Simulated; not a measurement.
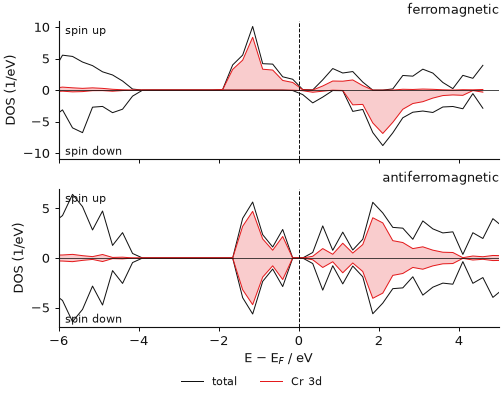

Spin-resolved densities of states of Cr₂P₂O₇, space group C2/m, 11 atoms in the cell, in two magnetic states on the same cell (spin down negative; each from its own Fermi level). Method: DFT with PBE, PAW plane waves, spin-polarised, 4×4×4 k mesh, 420 eV cutoff.

> How does the magnetic order change the electronic structure?

Ferromagnetic: net moment 7.8 μB, local moments 7.9 μB in all, metal; antiferromagnetic: net moment 0.0 μB, local moments 7.5 μB in all, gap 0.49 eV.

> Which of these states is lowest in energy?

The two lowest lie within 3 meV an atom, the antiferromagnetic one lower, which is too close to call at this level.

The structure was built from a prototype or by substitution, so it need not be a known phase. The atoms aren't at rest in this cell (largest force 5.1 eV/Å), so the relaxed material can differ.

Of two timed runs behind this (inputs of 11 atoms), the shorter took 63 s of wall time and the longer 1.9 min, on 2 threads (processor not recorded). The program was a development build.
